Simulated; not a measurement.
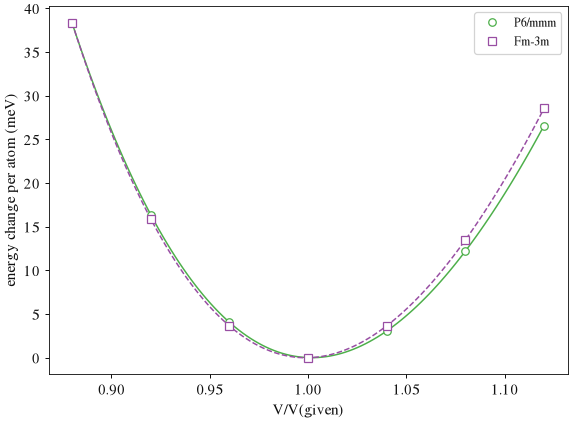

Method: plane-wave DFT, scalar-relativistic PAW made under PBE with cores redone for the functional, no dispersion; the given relaxed cell is scaled uniformly, energy at zero smearing counts from the unscaled cell, pressure at the given Fermi-Dirac smearing is positive in compression. Level: PBEsol, no spin polarisation.

| setting | value |
| --- | --- |
| wave cutoff | 420 eV |
| smearing width | 0.1 eV |

Energy change per atom against V/V(given), with one curve for each structure, for Ca. Each energy curve has its own zero, so the curves don't rank the structures.

Settings that differ: P6/mmm: k mesh 7×7×10; Fm-3m: k mesh 16×16×16; V(given) differs: P6/mmm 41.09 Å³/atom, Fm-3m 40.60 Å³/atom.

The fitted equilibrium volumes, smallest first, are Fm-3m 40.56, P6/mmm 41.16 Å³/atom. The fitted bulk moduli, smallest first, are P6/mmm 17.2, Fm-3m 18.0 GPa.

One of the inputs:
```
crystal:
  lattice:
    - [0.0, 2.6141870688, 2.6141870688]
    - [2.6141870688, 0.0, 2.6141870688]
    - [2.6141870688, 2.6141870688, 0.0]
  atoms:
    - { symbol: Ca, position: [0.0, 0.0, 0.0] }
hamiltonian:
  xc: pbesol
  pseudopotentials:
    kind: paw
    paw:
      Ca: "pseudopotentials/Ca.paw"
basis:
  ecutwfc: 420
  fft_grid_basis: typed
kpoints:
  mp_grid: { grid: [16, 16, 16], shift: [0, 0, 0] }
magnetization:
  spin_polarized: false
scf:
  occupations: { method: fermi_dirac, width: 0.1 }
output:
  stress: true
```

Timing: 14 timed runs behind this (PBEsol equation of state) took 0.75 to 6.4 s of wall time each (median 1.8 s), on 2 to 4 threads (processor not recorded). The program was a development build.
